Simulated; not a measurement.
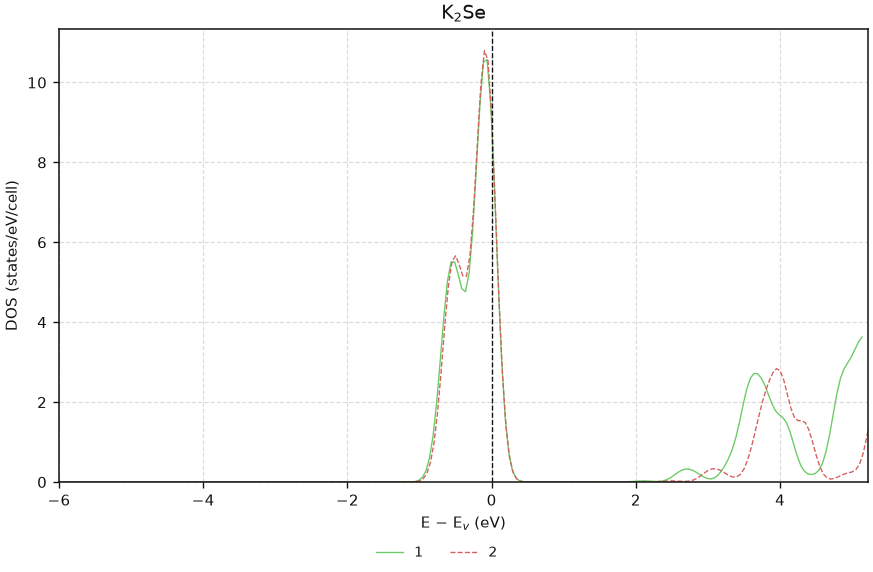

Total densities of states of K2Se, space group R-3m (No. 166), 3 atoms in the cell, antifluorite type, shear (111) strain +1.9%, by two methods on the same cell. The curves are built from the levels of the k mesh with Gaussians 0.3 eV wide, which also blur the band edges. Each is counted from its own valence-band top.

### Which curve is which? The methods: r2SCAN, PBE.

1 is PBE; 2 is r2SCAN. PBE gives a gap of 2.09 eV and r2SCAN gives a gap of 2.49 eV.

Settings. PBE: DFT, PBE, plane waves, PAW, no spin polarisation, 6×6×6 k mesh, 420 eV cutoff, Fermi-Dirac smearing of 0.02 eV. r2SCAN: DFT, r2SCAN, plane waves, PAW, no spin polarisation, 6×6×6 k mesh, 500 eV cutoff.

Wall-clock times with 3 atoms in the input: PBE single point, 1.4 s; r2SCAN single point, 3.3 s. They ran on 4 threads (processor not recorded). Each time covers all that its run computed. The program was a development build.
